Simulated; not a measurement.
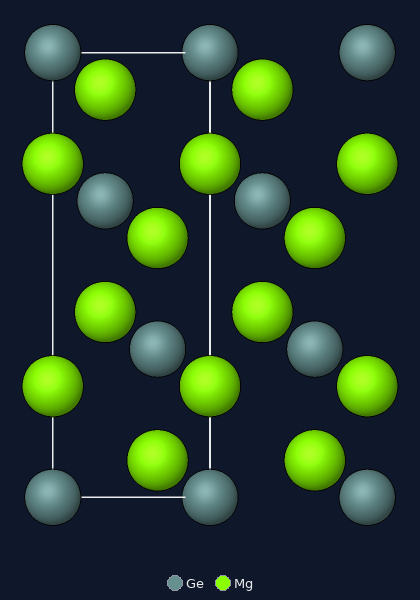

The picture looks along a close-packed row of the hexagonal mesh; [111] points upwards. Every atom sits on one of the three columns of the mesh; call them A, B, C in the order in which they first turn up. The box is the hexagonal cell of the face-centred cubic lattice. The sequence starts with the first layer at or above the cell's origin.

The compound is Mg2Ge, taken as the input geometry of an electronic-structure calculation (not necessarily at equilibrium); the starting structure was generated, so it need not be a known form of this composition.

Question: Read off the stacking sequence over one period.

Answer: Ge(A) – Mg(B) – Mg(A) – Ge(B) – Mg(C) – Mg(B) – Ge(C) – Mg(A) – Mg(C) (nine layers in 11.03 Å).

Question: How are the Ge layers alone stacked?

Answer: Ge layers alone: ABC, the cubic close-packed type.

Question: Which positions between or in the Ge layers do the other atoms fill?

Answer: Mg: six tetrahedral sites, counted in one hexagonal cell.

The HSE06 single point behind this (3 atoms in its input) took 16 s of wall time on 4 threads (processor not recorded). Command: `dft run input.yaml --threads 4 --pin off --max-ram 3686MiB --backend cpu --events-out ev --progress --plain --runs-dir out`. The program was a development build.
